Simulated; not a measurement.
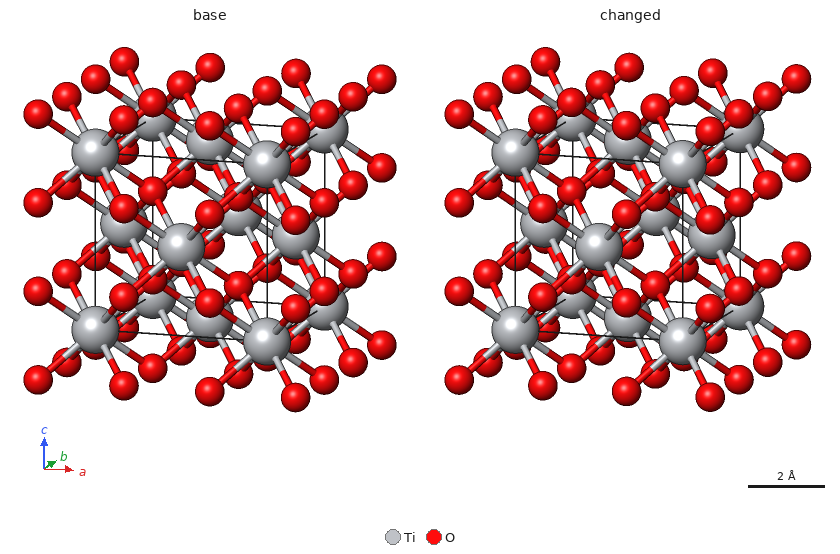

Left: solid TiO2 (built on the fluorite type) at its r2SCAN-relaxed geometry. Right: the same structure after one change, at the same scale. Style: ball-and-stick. Shown: the conventional cell (4 times the calculation's cell), slightly off an axis. Lengths and directions refer to the drawn axes.

Theory: DFT, PBE, plane waves, PAW. (plane-wave cutoff 420 eV; k-point mesh 10 × 10 × 10; occupations fermi dirac; smearing width 0.02 eV; no spin polarisation)

Q: What was changed?

A: The cell is strained by −2.5 % along a and none across it (volume −2.5 %). The atoms were relaxed with r2SCAN under that strain, and this is a single point on that geometry.

Q: What does the change do?

A: Energy change: +20.3 meV per atom. Pressure: 5.9 GPa before, 13.3 GPa after. The principal stresses (compression positive) are 22.8 GPa along a and 8.5 GPa across it. All forces vanish by symmetry. The band gap goes from 1.14 to 0.89 eV. Near-neighbour distances before and after: O–Ti 2.076 → 2.059 Å. The space group (tolerance 0.01 Å) goes from Fm-3m (No. 225) to I4/mmm (No. 139).

Cost: of two timed runs behind this (PBE single point; inputs of 3 atoms), the shorter took 4.8 s of wall time and the longer 8.3 s, on 2 threads (processor not recorded). Launch command: `dft run input.yaml --threads 2 --pin off --max-ram 2211MiB --backend cpu --events-out ev --progress --plain --runs-dir out`. The program was a development build.
